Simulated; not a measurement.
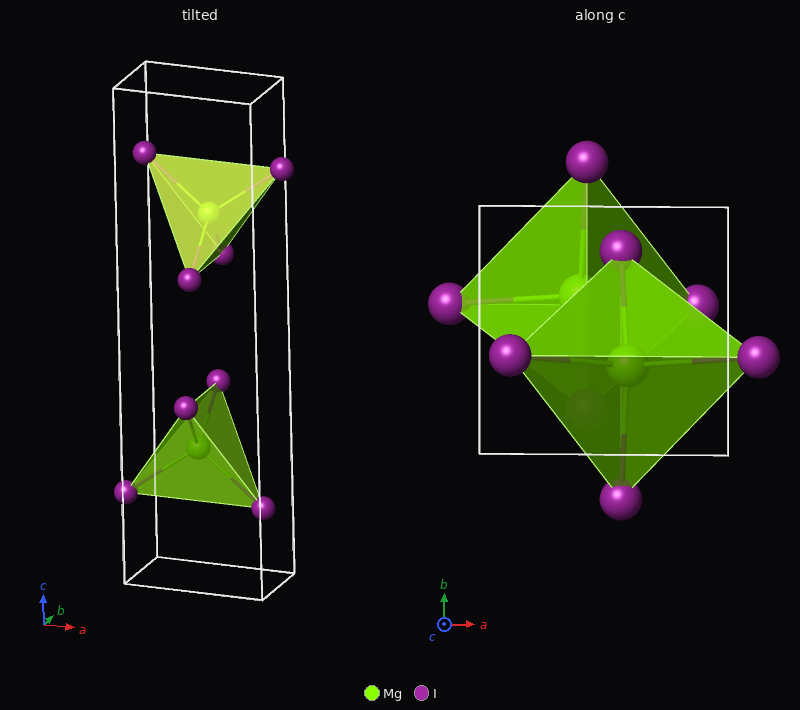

View slightly off an axis and along the c axis, drawn as a polyhedral model. Lines trace the edges of the conventional unit cell. A few atoms beyond the faces are included. Cell: a = 4.40 Å, b = 4.40 Å, c = 16.11 Å, α = 95.68°, β = 94.03°, γ = 90.02°.

The structure was taken from a structure type filled with these elements by a generator (whether the compound takes this form wasn't checked). Earlier steps of the study may have refined or changed the cell and positions. It went into a calculation with the program.

> Describe the arrangement of the atoms.

The stoichiometry is MgI$_{2}$. Space group P-1 (No. 2), lattice primitive triclinic. In the cell are 2 Mg, 4 I, which makes 2 formula units. The polyhedra are MgI4 tetrahedra; they share corners. Around each Mg lie four I in a tetrahedral arrangement at about 2.8 Å. Each I atom has two Mg in a bent arrangement at about 2.8 Å around it. The contacts within bonding distance build MgI2 layers parallel to (001).

Setup: DFT PBE, scalar-relativistic, plane waves, PAW; a basis cut at 420 eV, the zone sampled with 6×6×2 points, Gaussian smearing of 0.02 eV, no spin polarisation.

> What is the electronic character?

An insulator at this level, with a gap of 3.34 eV, indirect.

> Give the Bader charge of each element.

Mg +1.59 e; I -0.80 e.

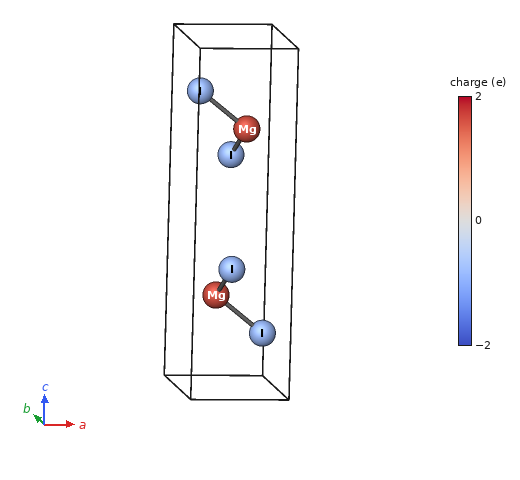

The atoms coloured by those charges. The run's cell of 6 atoms is drawn.

> Does the calculation find this structure at rest?

Yes. All forces vanish to within 0.01 eV/Å. The pressure is 0.0 GPa, close to zero.

Time and hardware: the PBE single point behind this (6 atoms in its input) took 63 s (wall time) on 4 threads of Arm Neoverse V1, with a peak memory of 1.5 GiB. The command was `dft run input.yaml --threads 4 --pin off --max-ram 8192MiB --backend cpu --events-out ev --progress --plain --runs-dir out`. The host was shared, and the program was a development build.
